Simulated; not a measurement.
**Run report: ZnO, band-structure calculation (part 2 of 2)**

Continued. System: ZnO (P6₃mc, 4 atoms in the cell). Method: DFT, HSE06, plane waves, PAW, no spin polarisation; cutoff 420 eV, 6×6×4 k-mesh, fixed occupations. The structure was built on a prototype by a generator. The geometry comes from this level: r2SCAN (a point of a series of strains). It belongs to a series of runs on one base structure; here: uniaxial_z strain -3.5%.

File bands.tsv, continued
```
0.000000	-19.780742	-18.909975	-6.861945	-6.861945	-6.687471	-6.677855	-6.677855	-6.020865	-5.701893	-5.701893	-5.464111	-5.464111	-5.007825	-0.907565	-0.907565	-0.098643	0.000000	0.000000	2.650078	7.311055	10.805243	14.980952	14.980952
1.121242	-19.019188	-18.750355	-6.931970	-6.538644	-6.505422	-6.062781	-6.022176	-6.017489	-5.625062	-5.538384	-5.412374	-5.331540	-4.417931	-3.993437	-3.148482	-2.611363	-1.395599	-1.003056	8.030081	8.739963	9.797436	10.960257	13.336496
1.768591	-18.828556	-18.828556	-6.773840	-6.409992	-6.409992	-5.880131	-5.744422	-5.744422	-5.713484	-5.627580	-5.377027	-5.377027	-4.462846	-4.028797	-4.028797	-2.147532	-2.147532	-2.037831	9.791449	10.141938	10.141938	10.159446	13.437115
3.206086	-19.355156	-19.355156	-6.836890	-6.836890	-6.803096	-6.803096	-6.803096	-6.803096	-5.553517	-5.553517	-5.553517	-5.553517	-2.445523	-2.445523	-0.445573	-0.445573	-0.445573	-0.445573	5.470446	5.470446	12.637702	12.637702	15.251345
4.327328	-18.870062	-18.870062	-7.017558	-7.017558	-6.308173	-6.308173	-6.172245	-6.172245	-5.501527	-5.501527	-5.378655	-5.378655	-4.452918	-4.452918	-1.764775	-1.764775	-1.364391	-1.364391	7.723293	7.723293	11.004883	11.004883	13.534745
4.974677	-18.811550	-18.811550	-6.697965	-6.697965	-6.467707	-6.467707	-6.016256	-6.016256	-5.684448	-5.684448	-5.117169	-5.117169	-4.284576	-4.284576	-3.159851	-3.159851	-1.202364	-1.202364	10.065293	10.065293	10.334281	10.334281	11.420638
```

File rho_z.tsv
```
# z_ang	rho[e/angstrom^3]
# format = dft-planar-average/11
# lattice	3.235340865	0.000000000	0.000000000
# lattice	-1.617670432	2.801887379	0.000000000
# lattice	0.000000000	0.000000000	5.029610699
# sites	4
# site	30	-0.000000000	1.867924919	-0.037634131
# site	30	1.617670432	0.933962460	2.477171218
# site	8	-0.000000000	1.867924919	1.923738144
# site	8	1.617670432	0.933962460	4.438543493
0.000000	1.963750e0
0.139711	1.466064e0
0.279423	8.516744e-1
0.419134	4.479466e-1
0.558846	2.542371e-1
0.698557	1.683815e-1
0.838268	1.347263e-1
0.977980	1.360497e-1
1.117691	1.682988e-1
1.257403	2.356313e-1
1.397114	3.516865e-1
1.536825	5.237188e-1
1.676537	7.236540e-1
1.816248	9.048367e-1
1.955960	1.058850e0
2.095671	1.257885e0
2.235383	1.599364e0
2.375094	1.965727e0
2.514805	1.963750e0
2.654517	1.466064e0
2.794228	8.516744e-1
2.933940	4.479466e-1
3.073651	2.542371e-1
3.213362	1.683815e-1
3.353074	1.347263e-1
3.492785	1.360497e-1
3.632497	1.682988e-1
3.772208	2.356313e-1
3.911919	3.516865e-1
4.051631	5.237188e-1
4.191342	7.236540e-1
4.331054	9.048367e-1
4.470765	1.058850e0
4.610476	1.257885e0
4.750188	1.599364e0
4.889899	1.965727e0
```

File v_z.tsv
```
# z_ang	v_es[eV]	v_tot[eV]
# format = dft-planar-average/11
# xc	hse06
# density_cutoff_ev	1680
# datasets	Zn=:simpson_from_first_knot:soft:fock:shift=0	O=:simpson_from_first_knot:soft:fock:shift=0
# lattice	3.235340865	0.000000000	0.000000000
# lattice	-1.617670432	2.801887379	0.000000000
# lattice	0.000000000	0.000000000	5.029610699
# sites	4
# site	30	-0.000000000	1.867924919	-0.037634131
# site	30	1.617670432	0.933962460	2.477171218
# site	8	-0.000000000	1.867924919	1.923738144
# site	8	1.617670432	0.933962460	4.438543493
0.000000	-5.390858e-1	-1.144879e1
0.139711	1.011540e0	-9.194085e0
0.279423	2.307153e0	-7.013284e0
0.419134	3.910193e0	-4.384376e0
0.558846	5.765481e0	-1.479788e0
0.698557	7.720575e0	1.311250e0
0.838268	9.445145e0	2.995283e0
0.977980	1.042661e1	3.859538e0
1.117691	1.074414e1	4.196145e0
1.257403	1.027713e1	3.200832e0
1.397114	8.585178e0	7.458694e-1
1.536825	6.260011e0	-2.409885e0
1.676537	3.421732e0	-5.974886e0
1.816248	5.692097e-1	-9.543751e0
1.955960	-1.562998e0	-1.234536e1
2.095671	-2.692963e0	-1.397283e1
2.235383	-2.805770e0	-1.428472e1
2.375094	-2.054994e0	-1.340988e1
2.514805	-5.390858e-1	-1.144879e1
2.654517	1.011540e0	-9.194085e0
2.794228	2.307153e0	-7.013284e0
2.933940	3.910193e0	-4.384376e0
3.073651	5.765481e0	-1.479788e0
3.213362	7.720575e0	1.311250e0
3.353074	9.445145e0	2.995283e0
3.492785	1.042661e1	3.859538e0
3.632497	1.074414e1	4.196145e0
3.772208	1.027713e1	3.200832e0
3.911919	8.585178e0	7.458694e-1
4.051631	6.260011e0	-2.409885e0
4.191342	3.421732e0	-5.974886e0
4.331054	5.692097e-1	-9.543751e0
4.470765	-1.562998e0	-1.234536e1
4.610476	-2.692963e0	-1.397283e1
4.750188	-2.805770e0	-1.428472e1
4.889899	-2.054994e0	-1.340988e1
```

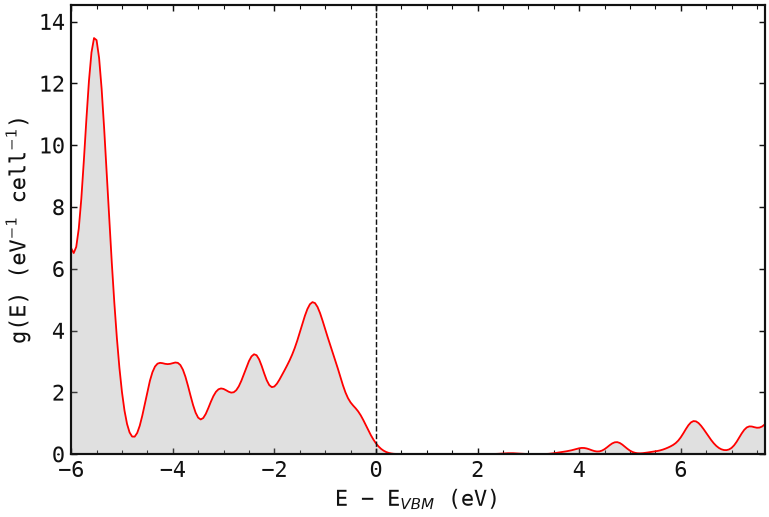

Fig. 1: Density of states (the curve is built from the levels of the k mesh with Gaussians 0.4 eV wide, which also blur the band edges), with energies from the valence-band top. There is a gap of 2.65 eV on the k-point mesh. Small ripples come from the finite k-point mesh.

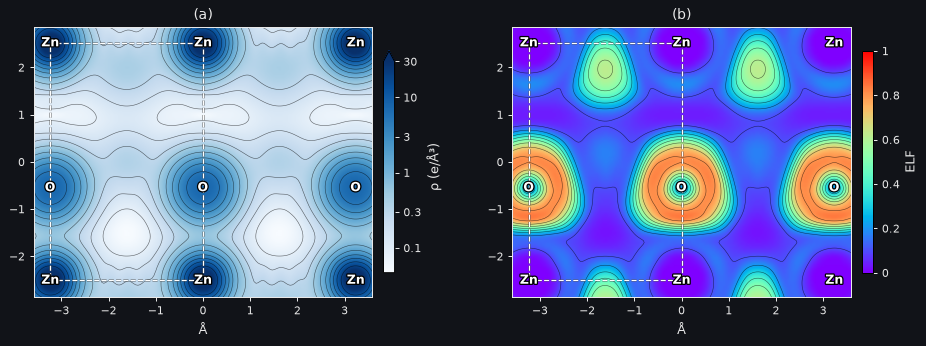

Fig. 2: (a) valence electron density; (b) ELF on the (010) plane of the conventional cell. The plane passes through Zn and O nuclei. Zn–O (1.96 Å): ρ is about 0.62 e/Å³ halfway; the ELF is about 0.25 at the midpoint. Away from the nuclei the density in this plane falls to 0.05 e/Å³ at its lowest. The plotted fields are those of the smooth pseudo-waves, so they aren't physical inside the PAW spheres.

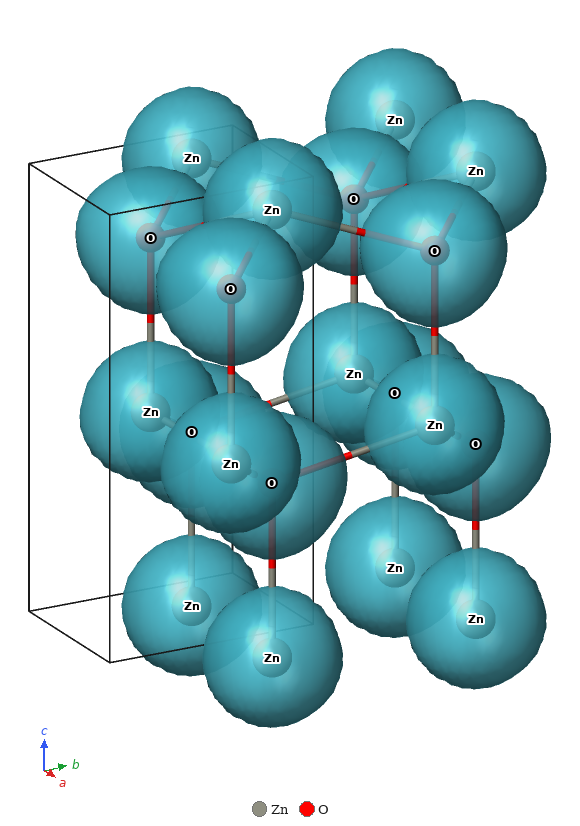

Fig. 3: Isosurface of the valence charge density (pseudo) at 0.8 e/Å³ (cyan), seen slightly off an axis. Sticks mark near contacts. The outline is the cell set on symmetry axes. At this value the density breaks into separate islands; it holds about 75 % of the electrons treated as valence. It is pinched off along the Zn–O (1.95 Å) contacts. On the grid the lowest density along these lines, outside the cores, is 0.62 e/Å³ (Zn–O, 1.95 Å).

The run was set up as follows.

Input file
```yaml
crystal:
  lattice:
    - [3.2353408649, 0.0, 0.0]
    - [-1.6176704325, 2.8018873789, 0.0]
    - [0.0, 0.0, 5.0296106988]
  atoms:
    - { symbol: Zn, position: [0.3333333333, 0.6666666667, -0.0074825138] }
    - { symbol: Zn, position: [0.6666666667, 0.3333333333, 0.4925174862] }
    - { symbol: O, position: [0.3333333333, 0.6666666667, 0.3824825138] }
    - { symbol: O, position: [0.6666666667, 0.3333333333, 0.8824825138] }
kpoints:
  mp_grid: { grid: [6, 6, 4] }
  band_path:
    path:
      - [0.0, 0.0, 0.0]
      - [0.5, 0.0, 0.0]
      - [0.3333333333, 0.3333333333, 0.0]
      - [0.0, 0.0, 0.5]
      - [0.5, 0.0, 0.5]
      - [0.3333333333, 0.3333333333, 0.5]
    npoints: 1
hamiltonian:
  xc: hse06
scf:
  occupations: { method: fixed }
  n_extra_bands: 5
output:
  forces: true
  stress: true
  eigenvalues: true
  write_density: true
  write_potential: true
  elf: true
  volumetric_format: npy
```

Launch command:
```bash
dft run input.yaml --threads 4 --pin off --max-ram 3686MiB --backend cpu --events-out ev --progress --plain --runs-dir out
```

Key numbers

```json
{"quantity": "outcome", "value": "converged"}
{"quantity": "space group (tolerance 0.01 Å)", "value": "P6₃mc (186)"}
{"quantity": "electrons treated", "value": "36"}
{"quantity": "free energy", "value": "−7773.3571 eV"}
{"quantity": "Fermi energy", "value": "6.553 eV"}
{"quantity": "gap on the k-point mesh", "value": "2.65 eV"}
{"quantity": "pressure", "value": "7.21 GPa"}
{"quantity": "largest force (length of the vector)", "value": "0.001 eV/Å"}
{"quantity": "hardware", "value": "4 threads of AMD EPYC (Zen 5), 64 GiB of memory available, shared host"}
{"quantity": "wall time", "value": "18 s (CPU time 59 s)"}
{"quantity": "peak memory", "value": "1.3 GiB"}
```

Remarks

Warnings of the run: the exchange loop's threshold is looser than advised for the stress; the SCF threshold is looser than advised for the printed stress. The cell is under a pressure of 7.2 GPa at this level, so it is not at its volume of zero pressure.
